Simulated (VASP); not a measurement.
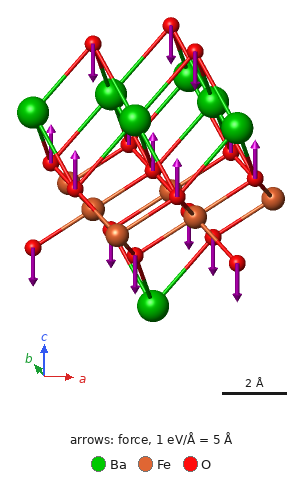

Starting geometry of crystalline BaFeO2 (a generated structure, set up in R-3m) with the computed forces as purple arrows. Style: ball-and-stick. Shown: the atoms within 5.0 Å of the atom that moves most (axes of the conventional cell (3 times the calculation's cell)), slightly off an axis. Lengths and directions refer to the drawn axes.

The run lets cell and atoms move.

Theory: Kohn-Sham DFT of a periodic cell, PBE, VASP PAW PBE potentials, recommended (VASP 6.6.1).

Input
```
ALGO = Fast
EDIFF = 1E-4
EDIFFG = -0.08
ENCUT = 520
GGA = PE
IBRION = 2
ISIF = 3
ISMEAR = 0
ISPIN = 2
LASPH = T
LCHARG = F
LMAXMIX = 4
LORBIT = 11
LREAL = F
LWAVE = F
MAGMOM = 0 3 0 0
NELM = 60
NSW = 24
PREC = Normal
SIGMA = 0.15
```

Launched with:
```bash
cat potpaw_PBE.64/Ba_sv/POTCAR potpaw_PBE.64/Fe/POTCAR potpaw_PBE.64/O/POTCAR > POTCAR
mpirun -np 1 vasp_std > vasp.out
```

### Is this structure relaxed? If not, where do the atoms go?

It isn't relaxed: the largest force vector, on O atoms, is 0.25 eV/Å. The atoms end up moving mostly along the starting forces (cosine between the two patterns 1.00). The largest moves relative to the cell, 0.050 Å, are those of O atoms. Ba and Fe stay in place. The drawn cell changes as follows: a = b 3.350 → 3.513 Å (+4.9 %), c 19.500 → 16.705 Å (−14.3 %); the volume changes by −5.8 %. Some distances before and after: Ba–Fe 3.782 → 3.445 Å, Ba–O 2.864 → 2.685 Å, Ba–Ba 3.350 → 3.513 Å, Fe–O 2.244 → 2.272 Å. Bond angles that change, for instance: O–Ba–O 71.6° → 81.7°, O–Ba–O 108.4° → 98.3°, Ba–O–Ba 71.6° → 81.7°. The space group stays R-3m (No. 166). Over 7 geometry steps the energy falls by 153 meV per atom. The largest force component goes from 0.25 to 0.042 eV/Å. The pressure goes from −8.37 to 0.07 GPa. It ran on 1 thread of Intel(R) Xeon(R) Platinum 8488C (Sapphire Rapids) (shared host).

Limits of the set-up: only the magnetic order of this start and cell was tried (total moment 4.0 μB per cell).

The PBE cell relaxation behind this (4 atoms in its input) took 5.1 min of wall time on one MPI rank of Intel Xeon Platinum 8488C (Sapphire Rapids). The machine was shared, so the time is rough.
